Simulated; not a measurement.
# Run report: CrCuO2, single-point calculation

System: CrCuO2 (R-3m, 4 atoms in the cell).
Method: DFT LDA, scalar-relativistic, plane waves, PAW, spin-polarised.

The structure was built on a prototype by a generator; it need not be a known phase.

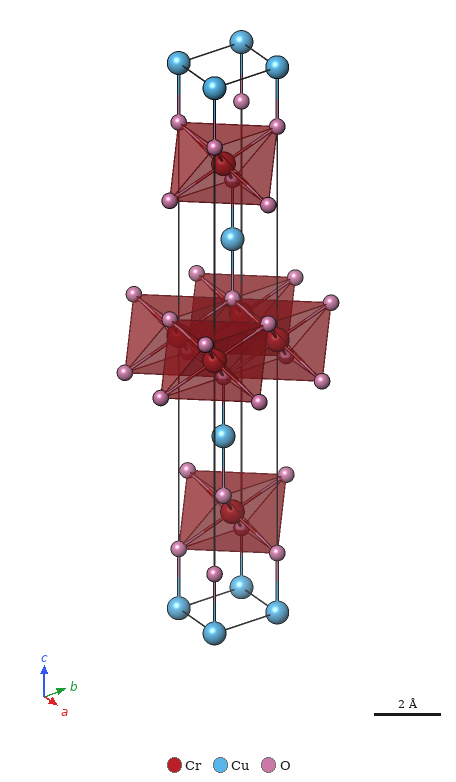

**Figure 1.** The structure as given in the input (polyhedral view of the cell 3 times as large as that of the calculation, set on its symmetry axes, seen slightly off an axis; polyhedra are completed across the faces of the cell).

## Summary

```json
{"quantity": "outcome", "value": "converged"}
{"quantity": "space group (tolerance 0.01 Å)", "value": "R-3m (166)"}
{"quantity": "electrons treated", "value": "45"}
{"quantity": "free energy", "value": "−10989.4904 eV"}
{"quantity": "Fermi energy", "value": "11.055 eV"}
{"quantity": "gap on the k-point mesh", "value": "0.80 eV"}
{"quantity": "gap on the band path", "value": "0.78 eV"}
{"quantity": "net moment of the cell", "value": "3.00 μB"}
{"quantity": "integrated absolute moment", "value": "3.09 μB"}
{"quantity": "pressure", "value": "−16.81 GPa"}
{"quantity": "largest force (length of the vector)", "value": "0.036 eV/Å"}
{"quantity": "hardware", "value": "2 threads of Intel Xeon (Granite Rapids), 32 GiB of memory available, shared host"}
{"quantity": "wall time", "value": "12 s (CPU time 23 s)"}
{"quantity": "peak memory", "value": "0.67 GiB"}
```

## Remarks

Semilocal DFT without U tends to delocalise the d electrons of such compounds and to underestimate the gap. The cell is under a tension of 16.8 GPa at this level, so it is not at its equilibrium volume.

## Input
```yaml
crystal:
  lattice:
    - [1.5188430573, 0.8769044497, 5.7475572092]
    - [-1.5188430573, 0.8769044497, 5.7475572092]
    - [0.0, -1.7538088942, 5.74755721]
  atoms:
    - { symbol: Cr, position: [0.5, 0.5, 0.5], spin: 2.78 }
    - { symbol: Cu, position: [0.0, 0.0, 0.0] }
    - { symbol: O, position: [0.8911706511, 0.8911706511, 0.8911706511] }
    - { symbol: O, position: [0.1088293489, 0.1088293489, 0.1088293489] }
basis:
  ecutwfc: 420
kpoints:
  mp_grid: { grid: [12, 12, 12] }
  band_path:
    path:
      - [0.0, 0.0, 0.0]
      - [0.5, 0.5, 0.5]
      - [0.8178149426, 0.1821850574, 0.5]
      - [0.5, -0.1821850574, 0.1821850574]
      - [0.5, 0.0, 0.0]
      - [0.3410925287, -0.3410925287, 0.0]
      - [0.6589074713, 0.0, 0.3410925287]
      - [0.5, 0.0, 0.5]
      - [0.203125, -0.5, -0.203125]
      - [0.104167, 0.419271, 0.419271]
    npoints: 1
hamiltonian:
  xc: lda
scf:
  occupations: { method: gaussian, width: 0.02 }
  n_extra_bands: 5
output:
  forces: true
  stress: true
  eigenvalues: true
  populations: true
  write_density: true
  write_potential: true
  elf: true
  volumetric_format: npy
magnetization:
  spin_polarized: true
```

Launch command:
```bash
dft run input.yaml --threads 2 --pin off --max-ram 5120MiB --backend cpu --events-out ev --progress --plain --runs-dir out
```

## Log
```
Warning: the band count 28 (scf.n_extra_bands) hosts the net moment |M| = 2.7800 μB (N_el = 45) but caps the reachable moment at 2·n_bands − N_el = 11.0000 μB, below the 29 bands that the automatic rule leaves for it — a moment growing past the seed, or the majority channel's smearing tail, pins there with fewer empty majority states than that count leaves; raise or omit scf.n_extra_bands unless the cap is intended
basis.fft_grid_basis auto: the FFT boxes are laid along the combinations [[1, -1, 0], [0, 1, 0], [0, -1, 1]] of the cell's own vectors, 3.038, 6.009 and 3.038 Å long. The dense box has 24×45×24 points. Along the cell's own vectors, as sized, it would have 45×45×45, 3.52 times as many. Of the 12 symmetry operations that the crystal satisfies within crystal.symmetry.tolerance (time reversal apart; of a slab, those that keep its plane) the dense box along the cell's own vectors carries 12, and the one as laid loses 8 of those. basis.fft_grid_basis: typed keeps the cell's own vectors: state it where this run's energies or levels are differenced outside the engine with another run's, or held beside a run that keeps those vectors. Those combinations have planes normal to reciprocal vector 3, as the cell's own vectors have. Each planar average written beside output.write_density, output.write_potential has a row for each plane of the box: 24. The volumetric files lie along those combinations, not along the cell's own vectors: a cube or XSF file states them, and fields.json those of NumPy files.
scf.n_extra_bands = 5 over 23 filled bands (N_el = 45.0): the run solves 28 bands
Engine: dft, x86_64-unknown-linux-gnu
Pseudopotentials: kind: paw
Pseudopotential: Cr, paw, valence charge 14, recommended cutoff 420 eV (normal), Cr.paw
Pseudopotential: Cu, paw, valence charge 19, recommended cutoff 420 eV (normal), Cu.paw
Pseudopotential: O, paw, valence charge 6, recommended cutoff 420 eV (normal), O.paw
Functional definition: SPW92
  exchange = slater_x
  correlation = pw_c
Crystal: 4 atoms, lattice volume = 45.930 Å³
Basis set: ecut = 420 eV, 889 PW (Γ), FFT grids on a1−a2, a2, −a2+a3
Bands: 28, of which v1, the nominal top of the filled ones, is band 23 counted from 1 (22 counted from 0)
Symmetry: 12 space group operations
Space group: R-3m (ITA 166), of the structure as read, at distance tolerance 3.6e-5 Å
Magnetic group: BNS 166.97 (UNI 1327), of the structure as read, at distance tolerance 3.6e-5 Å
k-points: 189 of 1728
Non-local potential: Cr, projectors of the file, l = 0: 3, l = 1: 2, l = 2: 3, l = 3: 1
Non-local potential: Cu, projectors of the file, l = 0: 3, l = 1: 2, l = 2: 3, l = 3: 1
Non-local potential: O, projectors of the file, l = 0: 2, l = 1: 2, l = 2: 1
PAW form: soft (Blöchl's): semilocal exchange-correlation on the pseudo side does not see the compensation charge
PAW frozen core: Cr, regenerated for the run's functional, and the local potential with it (the file was generated under x = pbe(κ = 0.804, μ = 0.2195149727645171), c = pbe(β = 0.06672455060314922))
PAW frozen core: Cu, regenerated for the run's functional, and the local potential with it (the file was generated under x = pbe(κ = 0.804, μ = 0.2195149727645171), c = pbe(β = 0.06672455060314922))
PAW frozen core: O, regenerated for the run's functional, and the local potential with it (the file was generated under x = pbe(κ = 0.804, μ = 0.2195149727645171), c = pbe(β = 0.06672455060314922))
PAW one-centre angular grid: Cr, 590 points (default); XC on 64 Gauss nodes
PAW one-centre angular grid: Cu, 590 points (default); XC on 64 Gauss nodes
PAW one-centre angular grid: O, 110 points (default); XC on 64 Gauss nodes
Initial density: superposition of atomic densities (chi_scale 0.1, normalization cell, long waves kept (reshape's long-wave potential 0.33 eV rms))
Starting moments: Σ|m| = 2.78 μB on 1 of 4 sites
Initial wavefunctions: pseudopotential atomic-orbital guess
Functional: x = slater, c = lda
iter 1 solved again at ethr=2.76e-3 eV; its pass at ethr=3.10e-3 eV (dr2=1.24e0 eV) is discarded
SCF iter   1: F=—  HF=-10989.880266 eV  |F-HF|=—  |Δ(HF+E_count)|=         —  Δρ=4.55e-2 (↑4.48e-2 ↓4.55e-2)  dr2=1.25e0  dr2_m=4.55e-1  M=3.000 μB ∫|m|=3.039 μB  β_m=0.30  ethr=2.76e-3  ⟨swp⟩=1.0  Hψ=49735  notcnv=0
Mixer restart at iter 1: flushing history
preconditioner: auto → none  [insulator: Δε(μ)=0.537 eV  Ē_g=9.117 eV  σ=0.020 eV  W_gap=1.00  n_scr=16 (ndim 8)  ℏωp=29.5 eV  f_vac=0.000  D(μ)=0.00/eV (n_scr^D=0)  ε∞_Penn≈11.5]
SCF iter   2: F=—  HF=-10989.638149 eV  |F-HF|=—  |Δ(HF+E_count)|=   2.42e-1  Δρ=4.24e-2 (↑4.24e-2 ↓3.40e-2)  dr2=5.61e-1  dr2_m=3.18e-1  M=3.000 μB ∫|m|=3.059 μB  β_m=0.36  ethr=2.76e-3  ⟨swp⟩=2.3  Hψ=17428  notcnv=0  defer=4
SCF iter   3: F=—  HF=-10989.573613 eV  |F-HF|=—  |Δ(HF+E_count)|=   6.45e-2  Δρ=2.46e-2 (↑2.46e-2 ↓2.38e-2)  dr2=3.35e-1  dr2_m=1.35e-1  M=3.000 μB ∫|m|=3.063 μB  β_m=0.40  ethr=1.25e-3  ⟨swp⟩=2.0  Hψ=18375  notcnv=0  defer=202
SCF iter   4: F=—  HF=-10989.503636 eV  |F-HF|=—  |Δ(HF+E_count)|=   7.00e-2  Δρ=1.01e-2 (↑1.01e-2 ↓1.01e-2)  dr2=8.47e-2  dr2_m=7.13e-3  M=3.000 μB ∫|m|=3.077 μB  β_m=0.37  ethr=7.45e-4  ⟨swp⟩=2.0  Hψ=18095  notcnv=0  defer=192
SCF iter   5: F=—  HF=-10989.491724 eV  |F-HF|=—  |Δ(HF+E_count)|=   1.19e-2  Δρ=1.80e-3 (↑1.80e-3 ↓1.27e-3)  dr2=2.16e-3  dr2_m=2.05e-4  M=3.000 μB ∫|m|=3.083 μB  β_m=0.51  ethr=1.88e-4  ⟨swp⟩=2.0  Hψ=17302  notcnv=0  defer=192
SCF iter   6: F=—  HF=-10989.490853 eV  |F-HF|=—  |Δ(HF+E_count)|=   8.71e-4  Δρ=1.40e-3 (↑1.35e-3 ↓1.40e-3)  dr2=2.72e-3  dr2_m=3.01e-6  M=3.000 μB ∫|m|=3.082 μB  β_m=0.41  ethr=4.81e-6  ⟨swp⟩=2.1  Hψ=18552  notcnv=0  defer=192
SCF iter   7: F=—  HF=-10989.490408 eV  |F-HF|=—  |Δ(HF+E_count)|=   4.45e-4  Δρ=2.75e-4 (↑1.79e-4 ↓2.75e-4)  dr2=2.47e-5  dr2_m=1.32e-5  M=3.000 μB ∫|m|=3.083 μB  β_m=0.55  ethr=4.81e-6  ⟨swp⟩=2.0  Hψ=17137  notcnv=0  defer=192
SCF iter   8: F=—  HF=-10989.490401 eV  |F-HF|=—  |Δ(HF+E_count)|=   6.24e-6  Δρ=9.69e-5 (↑9.69e-5 ↓8.06e-5)  dr2=7.88e-6  dr2_m=8.28e-7  M=3.000 μB ∫|m|=3.083 μB  β_m=0.73  ethr=5.49e-8  ⟨swp⟩=2.0  Hψ=16501  notcnv=0  defer=192
SCF iter   9: F=—  HF=-10989.490400 eV  |F-HF|=—  |Δ(HF+E_count)|=   1.53e-6  Δρ=3.47e-5 (↑3.16e-5 ↓3.47e-5)  dr2=1.05e-6  dr2_m=5.19e-8  M=3.000 μB ∫|m|=3.084 μB  β_m=0.70  ethr=1.75e-8  ⟨swp⟩=1.6  Hψ=12912  notcnv=0  defer=192
SCF iter  10: F=—  HF=-10989.490400 eV  |F-HF|=—  |Δ(HF+E_count)|=   2.45e-7  Δρ=5.65e-6 (↑5.13e-6 ↓5.65e-6)  dr2=1.53e-8  dr2_m=5.84e-9  M=3.000 μB ∫|m|=3.084 μB  β_m=0.72  ethr=2.33e-9  ⟨swp⟩=2.0  Hψ=15103  notcnv=0  defer=192
SCF iter  11: F=-10989.490400 eV  HF=-10989.490400 eV  |F-HF|=3.02e-10  |Δ(HF+E_count)|=   1.52e-9  Δρ=1.28e-6 (↑1.00e-6 ↓1.28e-6)  dr2=4.92e-10  dr2_m=4.19e-10  M=3.000 μB ∫|m|=3.084 μB  ethr=3.41e-11  ⟨swp⟩=6.9  Hψ=59431  notcnv=0
SCF 1 converged in 11 iterations: F = -10989.490400 eV  dr2 = 4.92e-10
  greatest PAW one-centre occupation: 1.000 electrons in one spin orbital (limit 2), on the Cr atom at site 0 (counted from 0), in its partial waves of l = 0
```

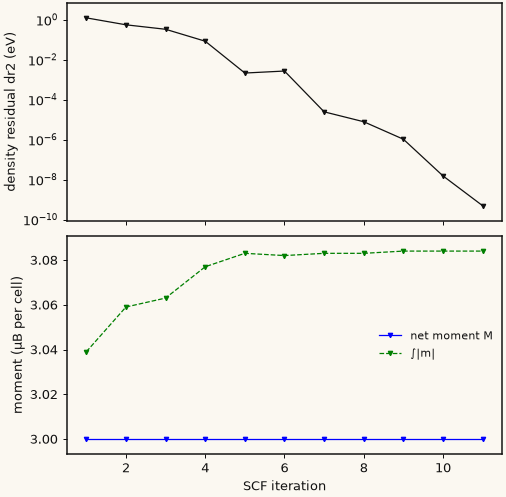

**Figure 2.** Convergence of the self-consistent field: density residual dr2 and magnetic moment against the SCF iteration. The residual falls almost steadily, with no more than small rises. The net moment stays at 3.0 μB per cell.

```
NSCF: frozen V_eff on 10 k-points
SCF converged after 11 iterations
Magnetization: 3.0000 μB (24.0000 up, 21.0000 down)
Absolute magnetization: 3.0914 μB (∫|ρ↑−ρ↓|, with the PAW one-centre terms)
Spin contamination: 0.0288 ħ² per cell (⟨S²⟩ above its minimum at these occupations)
Per-site moments (μB) at R_I (Å): [(2.4315859012294445, 0.8322276034536624), (0.007005045459850233, 0.7740598497288006), (-0.005635244900595602, 0.7740598497288006), (-0.005635244900595884, 0.7740598497288008)]
Free energy (F): -10989.490400 eV
Harris-Foulkes:  -10989.490400 eV  (|F-HF|=3.02e-10)
Internal energy: -10989.490400 eV  (E = F + TS)
E sigma→0 (E₀):  -10989.490400 eV
Fermi energy:    11.055363 eV
--- Per-component energies (eV) ---
  E_band       = -713.125946
  E_kinetic    = 984.300248
  E_local      = -7052.150776  (includes V_loc(G=0)·N_el)
  E_nonlocal   = 583.643513
  E_hartree    = 3007.608982
  E_xc         = -367.908315
  E_vxc        = -473.578824  (∫ρ·V_xc dr)
  E_paw        = -3031.910820  (= ΣΔE_a)
  E_vpaw       = -770.562941  (= ΣTr[D̂ρ^β])
  E_aug_tail   = 0.005248  (compensation charges beyond the density's cutoff)
  E_ewald      = -5114.087107
  E_core_change = 1.008628  (= ΣΔE_core)
  E_smearing   = -0.000000  (= −TS)
  E_closure    = 0.000000  (closes the sum)
  Σ components = -10989.490400   (vs F -10989.490400, Δ=0.00e0)
--- Forces (eV/Å), atoms counted from 1 ---
  atom   1  Cr     0.00000000     0.00000000     0.00000000
  atom   2  Cu     0.00000000     0.00000000     0.00000000
  atom   3  O      0.00000000     0.00000000     0.03586421
  atom   4  O      0.00000000    -0.00000000    -0.03586421
  max |Σ_I F_I| component: 0.00e0 eV/Å
--- Stress (GPa, compression-positive) ---
      -14.618317       0.000000       0.000000
        0.000000     -14.618317      -0.000000
        0.000000      -0.000000     -21.187030
  P = ⅓ Tr σ = -16.8079 GPa (-168.079 kbar)
--- Band table (eV; the first three rows and the last of 378) ---
  k-point 0 ↑: bands = ["-100.5382", "-61.6664", "-58.5360", "-58.2812", "-58.2812", "-33.3246", "-33.2922", "-33.2922", "-9.1417", "-7.6418", "2.6312", "4.8780", "4.8780", "6.6873", "6.7892", "7.8236", "7.8236", "8.5079", "8.5079", "8.7509", "8.7509", "9.6067", "9.6067", "10.0261", "12.4853", "13.2679", "13.2679", "16.8353"]
  k-point 1 ↑: bands = ["-100.5382", "-61.6653", "-58.5360", "-58.2818", "-58.2814", "-33.3227", "-33.3025", "-33.2945", "-9.0761", "-7.6509", "2.7251", "4.7194", "4.9253", "6.7083", "6.8577", "7.6152", "7.6365", "8.4977", "8.5517", "8.7390", "8.7611", "9.6991", "9.7609", "10.0483", "12.5818", "13.0862", "13.2218", "17.1325"]
  k-point 2 ↑: bands = ["-100.5381", "-61.6624", "-58.5358", "-58.2835", "-58.2818", "-33.3309", "-33.3176", "-33.3007", "-8.8924", "-7.6771", "2.9874", "4.4240", "5.0544", "6.2242", "7.0766", "7.2521", "7.5518", "8.4706", "8.6539", "8.7338", "8.7933", "9.8254", "10.0591", "10.1265", "12.5923", "12.9258", "13.1111", "17.8229"]
  k-point 188 ↓: bands = ["-100.5351", "-58.7833", "-58.5291", "-58.2785", "-58.2785", "-30.5121", "-30.5121", "-30.4712", "-8.9022", "-7.7750", "4.1153", "4.9668", "5.5572", "5.5572", "6.9434", "7.2450", "7.2450", "8.5327", "8.5327", "9.4819", "9.4819", "12.2282", "12.2282", "12.9967", "13.5648", "14.5892", "14.5892", "15.9160"]
--- Löwdin populations: 4 sites ---
  site symbol       q [e]    m [muB]
     0     Cr     12.8507     2.8841
     1     Cu     18.4387     0.0534
     2      O      6.7603     0.0084
     3      O      6.7603     0.0084
  spilling = 0.004224 (of n_electrons = 45.000000)
```

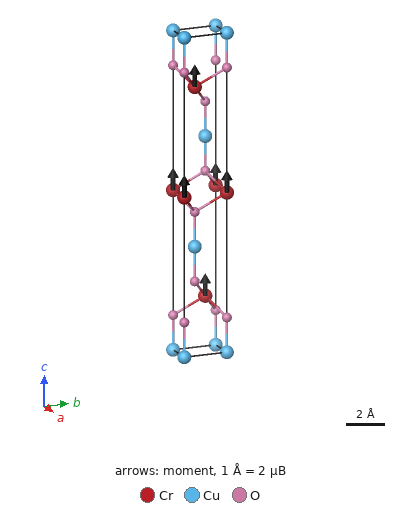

**Figure 3.** Magnetic moments of the sites as black arrows (ball-and-stick view of the cell 3 times as large as that of the calculation, set on its symmetry axes, seen slightly off an axis); small moments hardly show. The run is collinear, so the axis drawn is arbitrary. Site moments: Cr1 (2.43 μB). They are counted near the atoms and needn't add up to the moment of the cell. Atoms are counted from 1 in the order of the input.

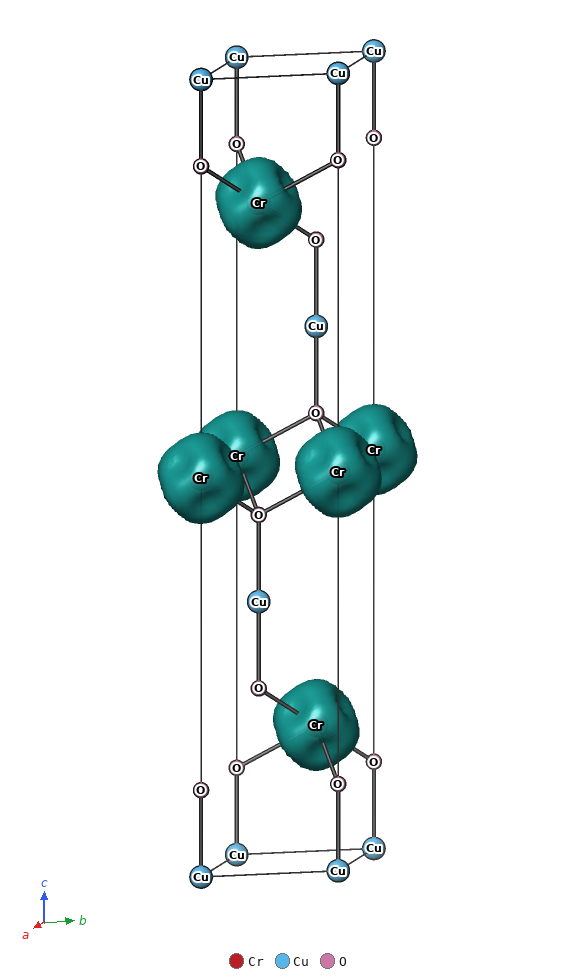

**Figure 4.** Isosurfaces of the magnetisation density (up minus down) at +0.2 (teal) and −0.2 e/Å³ (pink), seen slightly off an axis. Sticks mark near contacts. The outline is the cell set on symmetry axes. The cell of the calculation (4 atoms) carries 3.0 μB net. Only one sign reaches the isovalue. The fields are those of the smooth PAW valence density.

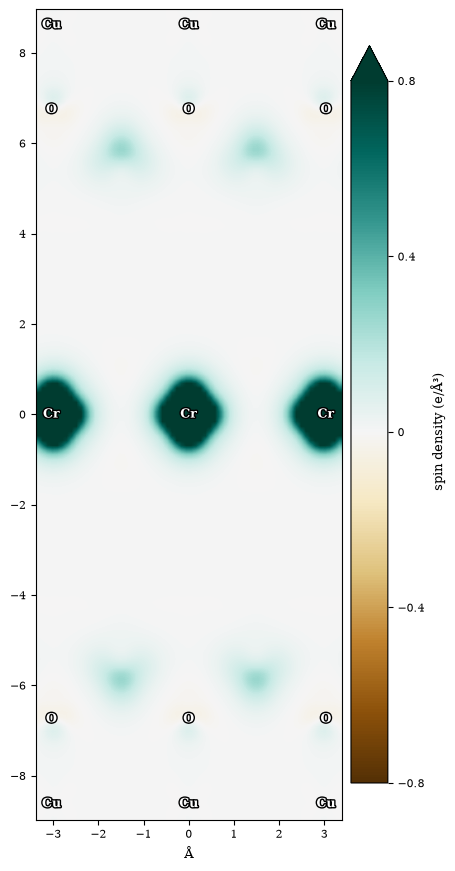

**Figure 5.** Magnetisation density (up minus down) on the (100) plane of the conventional cell. The section cuts through Cr, Cu and O sites. The cell of the calculation (4 atoms) carries 3.0 μB net.
